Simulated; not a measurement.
**Geometry relaxation of InGa₃N₄**

System: InGa₃N₄ (I-42m, 8 atoms in the cell).
Method: DFT PBE, scalar-relativistic, plane waves, PAW, no spin polarisation.

The structure was made by a generator, so it may or may not be a known phase. Figures and captions count atoms from 1; the log counts them from 0 in places.

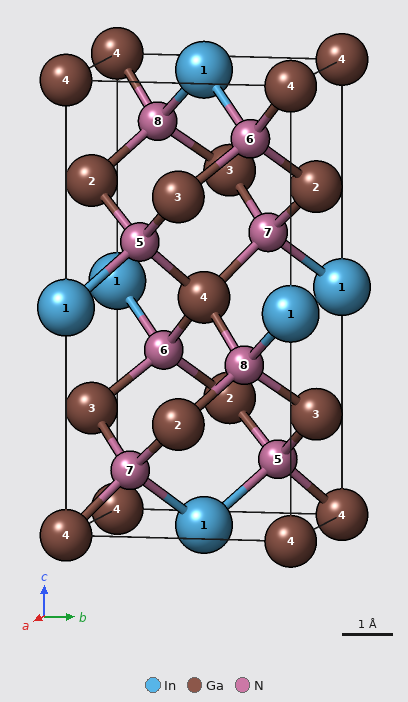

The input geometry (ball-and-stick view of the cell 2 times as large as that of the calculation, set on its symmetry axes, seen slightly off an axis; atoms are numbered from 1 in the order of the input). An atom can appear more than once, as a periodic image.

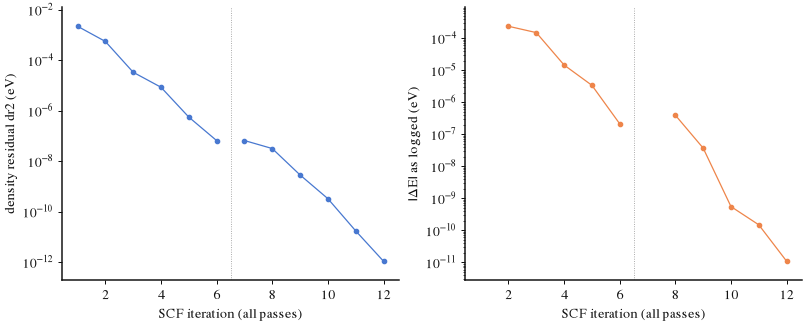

Convergence of the self-consistent field: density residual dr2 and size of the energy change against the SCF iteration. The dotted lines part the SCF passes of the relaxation: geometry steps, rejected trials and re-solves on a re-selected basis. The passes take 6 and 6 iterations.

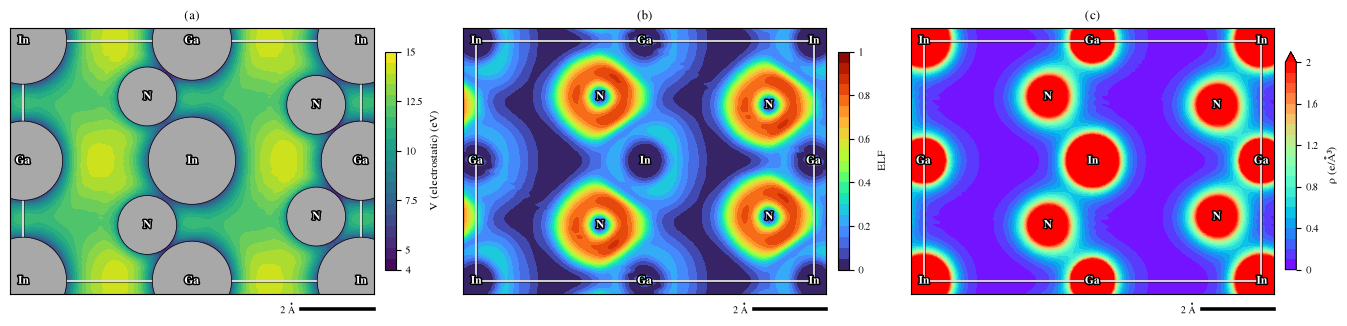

(a) electrostatic potential energy of an electron; (b) ELF; (c) valence pseudo-density on the (11̄0) plane of the conventional cell. Grey discs, where drawn, cover atomic cores. Atoms in the plane: In, Ga and N. Ga–N (1.97 Å): ρ is about 0.71 e/Å³ halfway; the ELF is about 0.45 at the midpoint. In–N (2.16 Å): ρ at the midpoint is about 0.59 e/Å³; the ELF is about 0.25 at the midpoint. Away from the nuclei the density in this plane falls to 0.03 e/Å³ at its lowest. Outside the cores the potential energy rises away from the atoms and is highest about 1.7 Å from the nearest atoms; outside the discs it spans about 10 eV, and its zero is arbitrary. In a PAW calculation such maps are meaningful between the atoms, not at the nuclei.

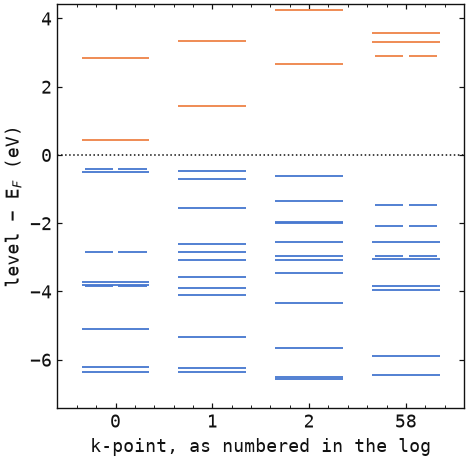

Kohn–Sham levels near the Fermi level (dotted) at the few k-points that the log prints; levels within 0.02 eV of each other stand side by side. Among these points the highest filled and lowest empty levels are 0.85 eV apart, which is the gap on the mesh.

These pictures come from the run below.

**The input**
```yaml
crystal:
  lattice:
    - [-2.3393888, 2.3393888, 4.6533766]
    - [2.3393888, -2.3393888, 4.6533766]
    - [2.3393888, 2.3393888, -4.6533766]
  atoms:
    - { symbol: In, position: [0.5, 0.5, 0.0] }
    - { symbol: Ga, position: [0.75, 0.25, 0.5] }
    - { symbol: Ga, position: [0.25, 0.75, 0.5] }
    - { symbol: Ga, position: [0.0, 0.0, 0.0] }
    - { symbol: "N", position: [0.899735, 0.364815, 0.0] }
    - { symbol: "N", position: [0.635185, 0.635185, 0.53492] }
    - { symbol: "N", position: [0.364815, 0.899735, 0.0] }
    - { symbol: "N", position: [0.100265, 0.100265, 0.46508] }
basis:
  ecutwfc: 420
kpoints:
  mp_grid: { grid: [8, 8, 8] }
hamiltonian:
  xc: pbe
scf:
  occupations: { method: gaussian, width: 0.02 }
output:
  forces: true
  stress: true
  eigenvalues: true
  write_density: true
  write_potential: true
  elf: true
  volumetric_format: npy
relax:
  adjacent_minimum: "off"
  f_tol: 0.01
  max_steps: 80
  cell: { stress_tol: 0.05 }
```

Run as:
```bash
dft run input.yaml --threads 4 --pin off --max-ram 8192MiB --backend cpu --events-out ev --progress --plain --runs-dir out
```

**Output**
```
Engine: dft, aarch64-unknown-linux-gnu
Pseudopotentials: kind: paw
Pseudopotential: In, paw, valence charge 13, recommended cutoff 420 eV (normal), In.paw
Pseudopotential: Ga, paw, valence charge 13, recommended cutoff 420 eV (normal), Ga.paw
Pseudopotential: N, paw, valence charge 5, recommended cutoff 420 eV (normal), N.paw
Functional definition: PBE
  parameter kappa = 0.804
  parameter beta = 0.06672455060314922
  exchange = pbe_x(kappa = kappa, mu = beta*pi^2/3)
  correlation = pbe_c(beta = beta)
Crystal: 8 atoms, lattice volume = 101.867 Å³
Basis set: ecut = 420 eV, 1991 PW (Γ), exchange–correlation on 80×80×80 points (8 copies of the dense FFT grid, shifted against one another)
Bands: 44, of which v1, the nominal top of the filled ones, is band 36 counted from 1 (35 counted from 0)
Symmetry: 8 space group operations
Space group: I-42m (ITA 121), of the structure as read, at distance tolerance 4.7e-5 Å
k-points: 59 of 512 (time reversal used)
Non-local potential: In, projectors of the file, l = 0: 2, l = 1: 2, l = 2: 2, l = 3: 2
Non-local potential: Ga, projectors of the file, l = 0: 2, l = 1: 2, l = 2: 3, l = 3: 1
Non-local potential: N, projectors of the file, l = 0: 2, l = 1: 2, l = 2: 1
PAW form: soft (Blöchl's): semilocal exchange-correlation on the pseudo side does not see the compensation charge
PAW one-centre angular grid: In, 590 points (default); XC on 64 Gauss nodes
PAW one-centre angular grid: Ga, 590 points (default); XC on 64 Gauss nodes
PAW one-centre angular grid: N, 110 points (default); XC on 64 Gauss nodes
Initial density: superposition of atomic densities (neutral atoms: chi_scale 0, normalization atom), corrected by the library's trained network
Initial wavefunctions: pseudopotential atomic-orbital guess
Functional: x = pbe(κ = 0.804, μ = 0.2195149727645171), c = pbe(β = 0.06672455060314922)
SCF iter   1: F=—  HF=-18485.108139 eV  |F-HF|=—  |Δ(HF+E_count)|=         —  Δρ=1.65e-3  dr2=2.21e-3  ethr=1.77e-3  ⟨swp⟩=6.8  Hψ=9801  notcnv=0
preconditioner: auto → Resta (q_TF=auto, 2.575 Å⁻¹)  ε∞=4.9  [insulator: Δε(μ)=0.836 eV  Ē_g=15.838 eV  σ=0.020 eV  W_gap=1.00  n_scr=30 (ndim 8)  ℏωp=31.2 eV  f_vac=0.002  D(μ)=0.00/eV (n_scr^D=0)  ε∞_Penn≈4.9]
SCF iter   2: F=—  HF=-18485.108375 eV  |F-HF|=—  |Δ(HF+E_count)|=   2.35e-4  Δρ=8.37e-4  dr2=5.53e-4  ethr=3.07e-6  ⟨swp⟩=2.0  Hψ=5128  notcnv=0  defer=68
SCF iter   3: F=—  HF=-18485.108523 eV  |F-HF|=—  |Δ(HF+E_count)|=   1.49e-4  Δρ=2.32e-4  dr2=3.33e-5  ethr=7.68e-7  ⟨swp⟩=2.0  Hψ=4291  notcnv=0  defer=68
SCF iter   4: F=—  HF=-18485.108509 eV  |F-HF|=—  |Δ(HF+E_count)|=   1.45e-5  Δρ=9.72e-5  dr2=8.46e-6  ethr=4.62e-8  ⟨swp⟩=2.0  Hψ=4286  notcnv=0  defer=68
SCF iter   5: F=—  HF=-18485.108512 eV  |F-HF|=—  |Δ(HF+E_count)|=   3.37e-6  Δρ=2.53e-5  dr2=5.56e-7  ethr=1.18e-8  ⟨swp⟩=2.0  Hψ=3193  notcnv=0  defer=68
SCF iter   6: F=-18485.108512 eV  HF=-18485.108512 eV  |F-HF|=6.27e-8  |Δ(HF+E_count)|=   2.12e-7  Δρ=8.96e-6  dr2=6.52e-8  ethr=1.39e-10  ⟨swp⟩=12.5  Hψ=18596  notcnv=0
SCF 1 converged in 6 iterations: F = -18485.108512 eV  dr2 = 6.52e-8
  greatest PAW one-centre occupation: 0.995 electrons in one spin orbital (limit 2), on the Ga atom at site 1 (counted from 0), in its partial waves of l = 2
relax step   1: F+E_penalty+E_count = -18485.10851250 eV  Δ(F+E_penalty+E_count) = +0.000e0 eV  max|allowed force component| = 8.343e-4 eV/Å  Δτ_max = 0.0000 Å  P = -0.011 GPa  Ω = 101.867 Å³  (6 SCF iters, dr2 threshold 1.00e-7 eV, accepted)
Initial density: handed on by an earlier stage of this run
Initial wavefunctions: pseudopotential atomic-orbital guess (no wavefunctions were taken with the density)
iter 1 solved again at ethr=3.20e-8 eV; its pass at ethr=3.10e-3 eV (dr2=2.31e-5 eV) is discarded
SCF iter   1: F=—  HF=-18485.108513 eV  |F-HF|=—  |Δ(HF+E_count)|=         —  Δρ=9.03e-6  dr2=6.55e-8  ethr=3.20e-8  ⟨swp⟩=3.1  Hψ=17252  notcnv=0
preconditioner: auto → Resta (q_TF=auto, 2.575 Å⁻¹)  ε∞=4.9  [insulator: Δε(μ)=0.847 eV  Ē_g=15.840 eV  σ=0.020 eV  W_gap=1.00  n_scr=30 (ndim 8)  ℏωp=31.2 eV  f_vac=0.002  D(μ)=0.00/eV (n_scr^D=0)  ε∞_Penn≈4.9]
SCF iter   2: F=—  HF=-18485.108512 eV  |F-HF|=—  |Δ(HF+E_count)|=   3.94e-7  Δρ=5.77e-6  dr2=3.15e-8  ethr=9.10e-11  ⟨swp⟩=2.5  Hψ=4652  notcnv=0
SCF iter   3: F=—  HF=-18485.108513 eV  |F-HF|=—  |Δ(HF+E_count)|=   3.70e-8  Δρ=1.89e-6  dr2=2.83e-9  ethr=4.38e-11  ⟨swp⟩=2.0  Hψ=4288  notcnv=0
SCF iter   4: F=—  HF=-18485.108513 eV  |F-HF|=—  |Δ(HF+E_count)|=  5.53e-10  Δρ=6.81e-7  dr2=3.25e-10  ethr=3.92e-12  ⟨swp⟩=2.0  Hψ=4666  notcnv=0
iter 5 did not close the SCF: its close was put off for the readings that it lacked (scf_convergence_deferred on its scf_iter line)
SCF iter   5: F=-18485.108513 eV  HF=-18485.108513 eV  |F-HF|=3.64e-12  |Δ(HF+E_count)|=  1.49e-10  Δρ=1.71e-7  dr2=1.72e-11  ethr=1.00e-12  ⟨swp⟩=2.5  Hψ=3783  notcnv=0
SCF iter   6: F=-18485.108513 eV  HF=-18485.108513 eV  |F-HF|=0.00e0  |Δ(HF+E_count)|=  1.09e-11  Δρ=4.36e-8  dr2=1.08e-12  ethr=1.00e-12  ⟨swp⟩=4.0  Hψ=11728  notcnv=0
SCF 2 converged in 6 iterations: F = -18485.108513 eV  dr2 = 1.08e-12
relax step   2: F+E_penalty+E_count = -18485.10851251 eV  Δ(F+E_penalty+E_count) = -1.023e-8 eV  max|allowed force component| = 8.388e-4 eV/Å  Δτ_max = 0.0000 Å  P = -0.011 GPa  Ω = 101.867 Å³  stress off target by 1.15e-2 GPa  SCF on the basis re-selected at this cell (its energy is not comparable with the rows above)  (6 SCF iters)
basis re-selected at this cell: Δ(F+E_penalty+E_count) = -1.023e-8 eV, ΔP = -0.000 GPa vs the last step (what re-selecting the basis moved, of the pressure what is left beyond the Pulay correction that the steps carried, after the strain that the cell walked since its last selection, with what the two solves' SCF thresholds leave and, on support functions, any second-order correction that the steps lacked; it is no measure of the basis error at this ecutwfc). This SCF's stress stands 1.15e-2 GPa from its target on what of the cell is left free (relax.cell.stress_tol is 5.00e-2 GPa) and its largest allowed force component is 8.39e-4 eV/Å (relax.f_tol is 1.00e-2 eV/Å): within both
SCF converged after 6 iterations
Free energy (F): -18485.108513 eV
Harris-Foulkes:  -18485.108513 eV  (|F-HF|=0.00e0)
Internal energy: -18485.108513 eV  (E = F + TS)
E sigma→0 (E₀):  -18485.108513 eV
Fermi energy:    9.700617 eV
--- Per-component energies (eV) ---
  E_band       = -41.244286
  E_kinetic    = 1109.978000
  E_local      = -7239.596123  (includes V_loc(G=0)·N_el)
  E_nonlocal   = 1837.824408
  E_hartree    = 3232.525940
  E_xc         = -659.043137
  E_vxc        = -574.694579  (∫ρ·V_xc dr)
  E_paw        = -10646.307410  (= ΣΔE_a)
  E_vpaw       = -1639.808001  (= ΣTr[D̂ρ^β])
  E_aug_tail   = 0.000183  (compensation charges beyond the density's cutoff)
  E_ewald      = -6120.490373
  E_smearing   = -0.000000  (= −TS)
  E_closure    = -0.000000  (closes the sum)
  Σ components = -18485.108513   (vs F -18485.108513, Δ=0.00e0)
--- Forces (eV/Å), atoms counted from 1 ---
  atom   1  In    -0.00000000     0.00000000     0.00000000
  atom   2  Ga    -0.00000000     0.00000000     0.00000000
  atom   3  Ga    -0.00000000    -0.00000000     0.00000000
  atom   4  Ga    -0.00000000     0.00000000     0.00000000
  atom   5  N     -0.00083882     0.00083882     0.00037055
  atom   6  N      0.00083882     0.00083882    -0.00037055
  atom   7  N      0.00083882    -0.00083882     0.00037055
  atom   8  N     -0.00083882    -0.00083882    -0.00037055
  max |Σ_I F_I| component: 3.88e-17 eV/Å
--- Stress (GPa, compression-positive) ---
       -0.010066       0.000000      -0.000000
        0.000000      -0.010066       0.000000
        0.000000       0.000000      -0.011526
  P = ⅓ Tr σ = -0.0106 GPa (-0.106 kbar)
--- Band table (eV; the first three rows and the last of 59) ---
  k-point 0: bands = ["-6.0799", "-5.4842", "-5.4632", "-5.4632", "-4.2206", "-4.2206", "-4.1972", "-4.1431", "-4.0862", "-4.0593", "-4.0504", "-4.0504", "-3.9958", "-3.9499", "-3.9496", "-3.8833", "-3.8651", "-3.8651", "-3.7779", "-3.7361", "-3.7304", "-2.0775", "-1.8220", "-1.8220", "3.3299", "3.4873", "4.5984", "5.8483", "5.8483", "5.8910", "5.9887", "6.8501", "6.8501", "9.1885", "9.2770", "9.2770", "10.1239", "12.5351", "15.2199", "15.2199", "15.2936", "16.9703", "17.0748", "18.5452"]
  k-point 1: bands = ["-6.0013", "-5.4823", "-5.4800", "-5.4590", "-4.2108", "-4.1814", "-4.1715", "-4.1315", "-4.0974", "-4.0907", "-4.0475", "-4.0387", "-3.9860", "-3.9586", "-3.9457", "-3.9040", "-3.8688", "-3.8628", "-3.8091", "-3.7377", "-3.7346", "-2.0203", "-1.9393", "-1.9272", "3.3445", "3.4521", "4.3688", "5.5886", "5.7989", "6.1164", "6.6321", "6.8621", "7.0957", "8.1482", "8.9953", "9.2348", "11.1355", "13.0322", "15.2118", "15.3695", "15.6435", "16.5411", "16.6257", "18.1986"]
  k-point 2: bands = ["-5.8276", "-5.5275", "-5.4928", "-5.4419", "-4.1849", "-4.1482", "-4.1416", "-4.1144", "-4.0939", "-4.0896", "-4.0350", "-4.0180", "-3.9803", "-3.9705", "-3.9299", "-3.9258", "-3.8775", "-3.8745", "-3.7763", "-3.7466", "-3.7259", "-2.2406", "-2.1445", "-1.9244", "3.1308", "3.2001", "4.0431", "5.3573", "6.2522", "6.6144", "6.7431", "7.1536", "7.7058", "7.7483", "8.3475", "9.0916", "12.3657", "13.9478", "14.9929", "15.1228", "15.7900", "16.0208", "16.6843", "17.8627"]
  k-point 58: bands = ["-5.7268", "-5.5510", "-5.4729", "-5.4729", "-4.1458", "-4.1458", "-4.1328", "-4.1190", "-4.1141", "-4.0091", "-4.0058", "-4.0058", "-3.9413", "-3.9269", "-3.9085", "-3.8612", "-3.8612", "-3.8250", "-3.7509", "-3.7259", "-3.5293", "-3.5216", "-2.0940", "-2.0940", "3.2585", "3.8135", "5.7519", "5.8637", "6.6528", "6.7471", "6.7471", "7.1379", "7.6078", "7.6078", "8.2344", "8.2344", "12.5898", "12.5898", "13.0000", "13.2687", "15.7203", "15.7568", "16.2729", "16.2780"]
--- Relaxed structure (1 steps of the walk, 1 accepted, 1 SCFs on fresh bases) ---
  F+E_penalty+E_count = -18485.10851251 eV   max|allowed force component| = 8.388e-4 eV/Å   (the final SCF, on the basis selected at the relaxed cell)
  cell:  # Å, volume = 101.8669 Å³
    - [-2.3393888, 2.3393888, 4.6533766]
    - [2.3393888, -2.3393888, 4.6533766]
    - [2.3393888, 2.3393888, -4.6533766]
  atoms:
    - { symbol: In, position: [0.5, 0.5, 0.0] }
    - { symbol: Ga, position: [0.75, 0.25, 0.5] }
    - { symbol: Ga, position: [0.25, 0.75, 0.5] }
    - { symbol: Ga, position: [0.0, 0.0, 0.0] }
    - { symbol: N, position: [0.899735, 0.36481500000000006, 0.0] }
    - { symbol: N, position: [0.6351850000000001, 0.6351850000000001, 0.53492] }
    - { symbol: N, position: [0.36481500000000006, 0.899735, 0.0] }
    - { symbol: N, position: [0.10026499999999997, 0.10026499999999997, 0.46507999999999994] }
```

**Trajectory as extended XYZ (Å, eV, eV/Å), 2 frames, from step=1 to step=2**
```
8
Lattice="-2.3394 2.3394 4.6534 2.3394 -2.3394 4.6534 2.3394 2.3394 -4.6534" Properties=species:S:1:pos:R:3:forces:R:3 step=1 energy=-18485.10851 pressure_GPa=-0.01
In    0.0000    0.0000    4.6534    0.0000   0.0000   0.0000
Ga    0.0000    2.3394    2.3267    0.0000   0.0000   0.0000
Ga    2.3394    0.0000    2.3267    0.0000   0.0000   0.0000
Ga    0.0000    0.0000    0.0000    0.0000   0.0000   0.0000
N    -1.2514    1.2514    5.8844   -0.0008   0.0008   0.0004
N     1.2514    1.2514    3.4223    0.0008   0.0008  -0.0004
N     1.2514   -1.2514    5.8844    0.0008  -0.0008   0.0004
N     1.0880    1.0880   -1.2311   -0.0008  -0.0008  -0.0004
8
Lattice="-2.3394 2.3394 4.6534 2.3394 -2.3394 4.6534 2.3394 2.3394 -4.6534" Properties=species:S:1:pos:R:3:forces:R:3 step=2 energy=-18485.10851 pressure_GPa=-0.01
In    0.0000    0.0000    4.6534    0.0000   0.0000   0.0000
Ga    0.0000    2.3394    2.3267    0.0000   0.0000   0.0000
Ga    2.3394    0.0000    2.3267    0.0000   0.0000   0.0000
Ga    0.0000    0.0000    0.0000    0.0000   0.0000   0.0000
N    -1.2514    1.2514    5.8844   -0.0008   0.0008   0.0004
N     1.2514    1.2514    3.4223    0.0008   0.0008  -0.0004
N     1.2514   -1.2514    5.8844    0.0008  -0.0008   0.0004
N     1.0880    1.0880   -1.2311   -0.0008  -0.0008  -0.0004
```

**Key numbers**

```json
{"quantity": "outcome", "value": "converged"}
{"quantity": "space group (tolerance 0.01 Å)", "value": "I-42m (121)"}
{"quantity": "electrons treated", "value": "72"}
{"quantity": "free energy", "value": "−18485.1085 eV"}
{"quantity": "Fermi energy", "value": "9.701 eV"}
{"quantity": "gap on the k-point mesh", "value": "0.85 eV"}
{"quantity": "pressure", "value": "−0.01 GPa"}
{"quantity": "final volume", "value": "101.87 Å³"}
{"quantity": "largest force (length of the vector) at the end", "value": "0.001 eV/Å"}
{"quantity": "final cell", "value": "a = 5.710 Å, b = 5.710 Å, c = 5.710 Å, α = 131.62°, β = 131.62°, γ = 70.82°"}
{"quantity": "hardware", "value": "4 threads of Arm Neoverse V2, 24 GiB of memory available, shared host"}
{"quantity": "wall time", "value": "16 s (CPU time 61 s)"}
{"quantity": "peak memory", "value": "0.55 GiB"}
```
